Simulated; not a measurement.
System: LaBi.

Input

```
crystal:
  lattice:
    - [4.1152529399, 0.0, 0.0]
    - [0.0, 4.1152529399, 0.0]
    - [0.0, 0.0, 3.3816116471]
  atoms:
    - { symbol: La, position: [0.0, 0.0, 0.0] }
    - { symbol: Bi, position: [0.5, 0.5, 0.5] }
basis:
  ecutwfc: 420
kpoints:
  mp_grid: { grid: [10, 10, 12] }
hamiltonian:
  xc: pbe
scf:
  occupations: { method: gaussian, width: 0.1 }
output:
  forces: true
  stress: true
  eigenvalues: true
  write_density: true
  write_potential: true
  elf: true
  volumetric_format: npy
relax:
  adjacent_minimum: "off"
  f_tol: 0.01
  max_steps: 30
  cell: { stress_tol: 0.1, fix: [volume] }
```

Command:

```sh
dft run input.yaml --threads 1 --pin off --max-ram 2560MiB --backend cpu --events-out ev --progress --plain --runs-dir out
```

Below, planes, directions and counts refer to the conventional cell (a = 4.12 Å, b = 4.12 Å, c = 3.38 Å, α = 90.00°, β = 90.00°, γ = 90.00°).

The fields are those of the relaxed geometry.

Space group P4/mmm; a generated structure, not necessarily the stable one; changed on purpose from its base cell (volume × 0.88, shape and atoms relaxed); computed pressure about 8 GPa in this cell.

The calculation used an electronic-structure code, DFT PBE, scalar-relativistic, plane waves, PAW.

### Predict the valence pseudo-density and electron localisation function between the atoms.

La–Bi (3.37 Å): ρ at the midpoint is about 0.17 e/Å³; the ELF is about 0.25 at the midpoint: no shared electron pair shows on this line.
Bi–Bi (3.38 Å): ρ is about 0.18 e/Å³ halfway; the ELF is about 0.30 at the midpoint.

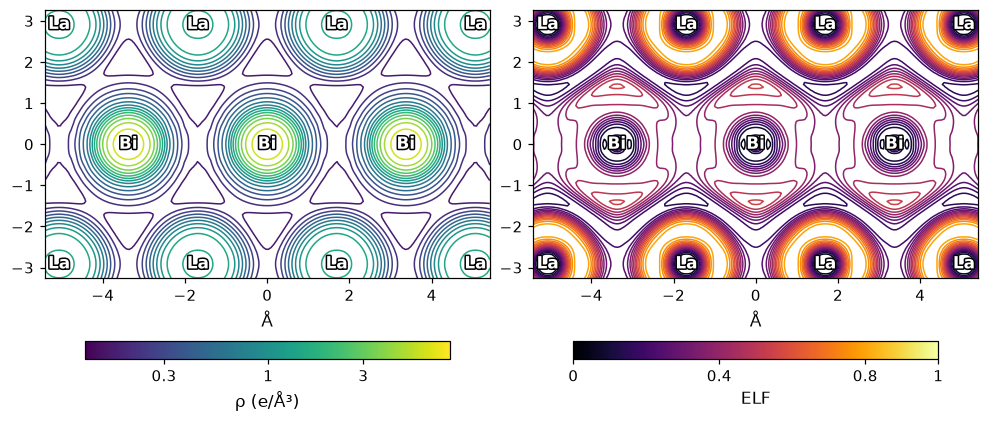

Computed valence pseudo-density and electron localisation function on the (110) plane of the conventional cell, in this order. 

The density is the valence pseudo-density of a PAW calculation; it isn't the true density close to the nuclei.

Timing: the PBE fixed-volume relaxation behind this (2 atoms in its input) took 31 s (wall time) on one thread of Arm Neoverse V1, with a peak memory of 0.44 GiB. The host was shared with other jobs. The program was a development build.
